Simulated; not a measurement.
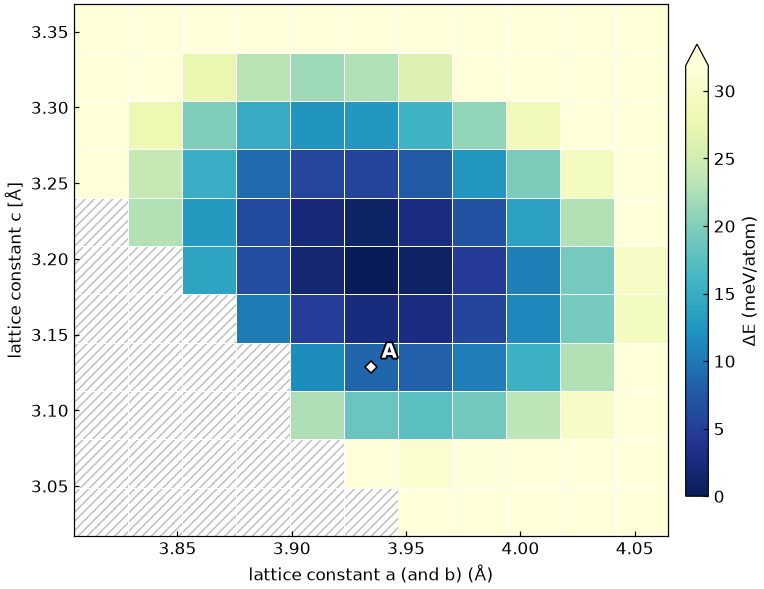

Pa (I4/mmm, No. 139; 1 atom in the cell). The energy is mapped over the lattice constants a and c of the conventional cell. Coordinates scanned: (1) lattice constant a (and b); (2) lattice constant c. Nothing is relaxed (symmetry fixes all fractional coordinates). Grid: 11 × 11 points. At 25 points there is no value. Points are written as (first, second). All energies are given in meV/atom relative to the lowest grid point. Open f shells are treated without U or spin-orbit coupling. Method: DFT PBE, scalar-relativistic, plane waves, PAW. Settings: cutoff 420 eV, k-mesh 18×18×18, gaussian smearing 0.15 eV, no spin polarisation.

In the figure: one coloured cell a grid point, one colour for all values above the top of the scale, hatched blanks where no value was computed, the point A.

Which way does the force act at A, and how strong is it?

Answer. A, at (3.935 Å, 3.129 Å), is not a stationary point. The computed force is 74 meV/atom for each Å towards larger values of lattice constant a (and b) and 250 meV/atom for each Å towards larger values of lattice constant c.

Time and hardware: a run of the calculation behind this took 3.4 min of wall time on 2 threads of Intel Xeon Platinum 8488C (Sapphire Rapids). Launch command: `dft run input.yaml --threads 2 --pin off --max-ram 5120MiB --backend cpu --events-out ev --progress --plain --runs-dir out`. The host was shared with other jobs. The program was a development build.
